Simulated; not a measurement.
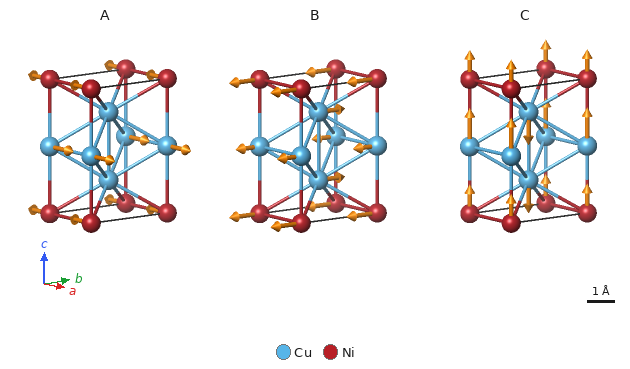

Three optical modes of crystalline Cu3Ni (a generated structure) at the zone centre, in no order. Displacements are drawn as orange arrows; their common scale and sign are arbitrary. A ball-and-stick model of the cell of the calculation, seen from a free direction.

Level of theory: DFT PBE, scalar-relativistic, plane waves, PAW. Set-up: plane-wave cutoff 420 eV; k-point mesh 20 × 14 × 10; occupations fermi dirac; smearing width 0.15 eV; no spin polarisation.

The frequencies depend somewhat on the k-mesh and the smearing.

Q: Order them from the lowest to the highest frequency (imaginary ones first).

A: A (126 cm⁻¹), C (181 cm⁻¹), B (255 cm⁻¹). A, B₃u: The Cu (1c) sublattice moves against the Ni and Cu (2t) sublattices, along a; the kinetic energy is shared as Cu 57 %, Ni 43 %. C, B₁u: The Cu (1c) and Ni sublattices move against the Cu (2t) sublattice, along c; the kinetic energy is shared as Cu 84 %, Ni 16 %. B, B₂u: The Ni and Cu (1c) sublattices move against the Cu (2t) sublattice, along b; the kinetic energy is shared as Cu 67 %, Ni 33 %. The crystal is metallic in this run.

Run time: the PBE phonon run behind this took 17 min on one thread of AMD EPYC 9R45 (Zen 5), with a peak memory of 1.5 GiB. The command was `dft run input.yaml --threads 1 --pin off --max-ram 2560MiB --backend cpu --events-out ev --progress --plain --runs-dir out`. The host was shared, and the program was a development build.
